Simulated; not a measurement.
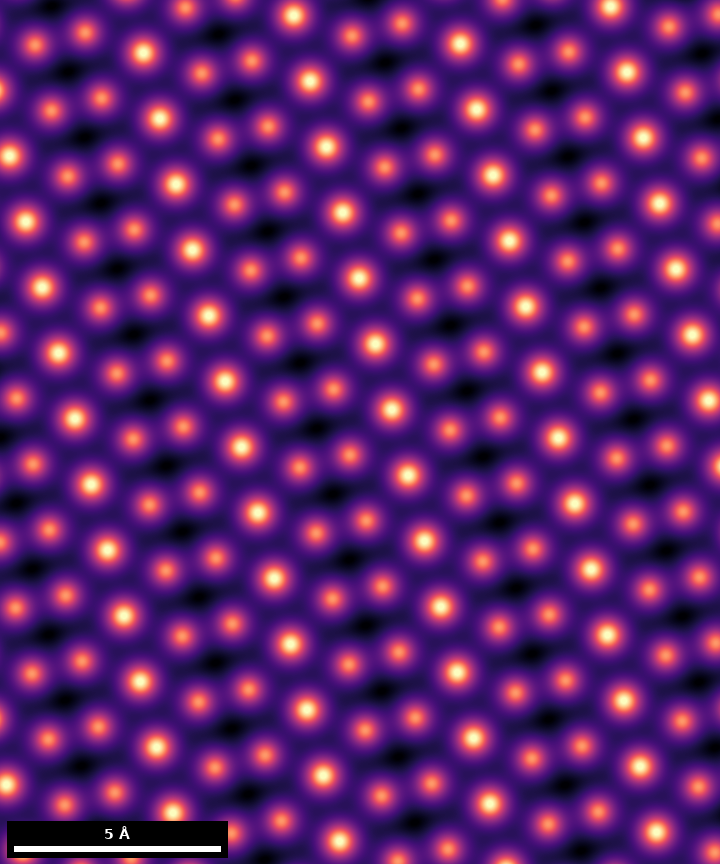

Map of the projected electrostatic potential of a crystal. Computed as the sum of neutral-atom potentials (tabulated electron scattering factors, B = 0.5 Å²) projected along the beam and smoothed by 0.25 Å; brighter is more positive. The display is stretched by a gamma of 0.6; percentages refer to the linear signal.

What two-dimensional lattice does the image show, and how large is its cell?

Answer. The pattern repeats on a rectangular net of 1.6 × 3.7 Å.

Which plane group does this projection have?

Answer. p2mm: mirror lines in two perpendicular directions, with twofold points where they cross.

How many columns does the smallest repeating cell hold, and how many levels of brightness?

Answer. 3 columns in the primitive cell of 6.1 Å², with 2 levels of brightness (about 100, 65 % of the brightest, counted from the darkest point).

The crystal is TiSi$_{2}$ (P6/mmm, No. 191) seen along [102]. Model: coordinates from a relaxation with DFT, PAW plane waves, lda; the starting structure was generated, so it need not be a known form of this composition.

Cost: the run behind this (3 atoms in its input) took 48 s (wall time) on 2 threads of Arm Neoverse N1. The command was `dft run input.yaml --threads 2 --pin off --max-ram 3584MiB --backend cpu --events-out ev --progress --plain --runs-dir out`. The host was shared with other jobs. The program was a development build.
